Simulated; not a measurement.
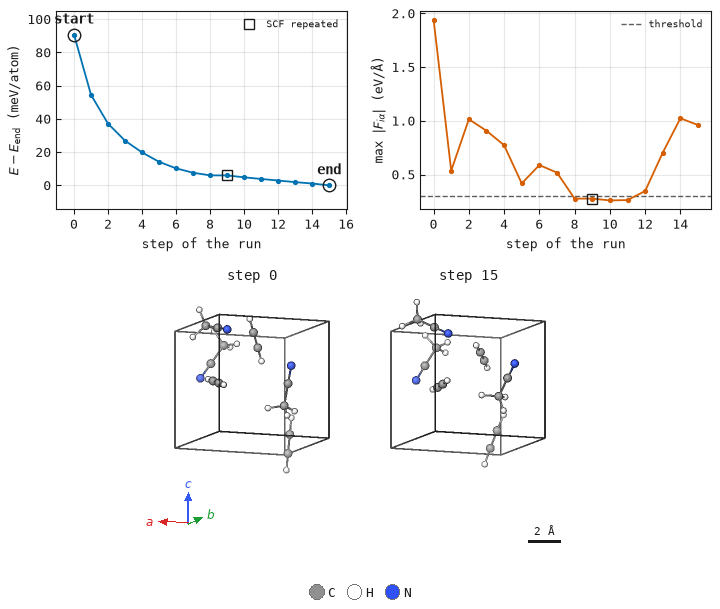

First and last geometry of a relaxation of an amorphous cell of composition H5C4N, with the history of the run. The picture is a ball-and-stick view of the cell of the calculation, seen from a free direction.

The cell holds 3 C2H2 + 3 CH3CN. The run prepares the start of a later molecular dynamics calculation, from a guessed geometry.

Theory: DFT PBE-D3(BJ), scalar-relativistic, plane waves, PAW. Set-up: plane-wave cutoff 420 eV; k-point mesh 1 × 1 × 1; occupations fermi dirac; smearing width 0.05 eV; no spin polarisation; atoms relaxed in a fixed cell; force threshold 0.3 eV/Å; at most 15 steps.

### Did the run converge, and what did it change?

The relaxation stopped without meeting its thresholds, so the last structure isn't shown to be converged. It used up its limit of 15 steps. The atom that moves furthest is an H atom (1.80 Å along [−1 0 −2]). Largest moves by element: H 1.80 Å, C 1.49 Å, N 1.37 Å. The lattice vectors keep their values. Some distances before and after: C–N 1.178 → 1.162 Å, C–C 1.461 → 1.446 Å, C–H 1.066 → 1.077 Å, C–C 1.216 → 1.208 Å. Bond angles that change, for instance: C–C–H 180.0° → 176.9°, H–C–H 108.8° → 111.8°. After 14 accepted moves (15 points after the start) the energy has fallen by 90.7 meV per atom. The largest force component goes from 1.9 to 0.96 eV/Å. 1 step only repeated the SCF at the same geometry. The forces were under the threshold at step 8 (counted from 0), but the run went on from there. The run took 71 s on 1 thread of AMD EPYC (Zen 3) (shared host), peak memory 0.45 GiB.

```csv
step,"E − E(0), meV/atom","largest force component, eV/Å",note
0,0.00,1.9431,
1,-36.29,0.5362,
2,-53.61,1.0149,
3,-63.88,0.9078,
4,-70.92,0.7731,
5,-76.58,0.4173,
6,-80.51,0.5886,
7,-83.16,0.5175,
8,-84.75,0.2760,
9,-84.75,0.2759,"same geometry, SCF repeated"
10,-85.91,0.2590,
11,-86.89,0.2623,
12,-87.85,0.3464,
13,-88.80,0.7043,
14,-89.64,1.0241,
15,-90.75,0.9610,
```

Limits of the set-up: the program's low-accuracy preset was used; the periodic images lie only 7.5 Å apart, so the values are limited by the cell's size.
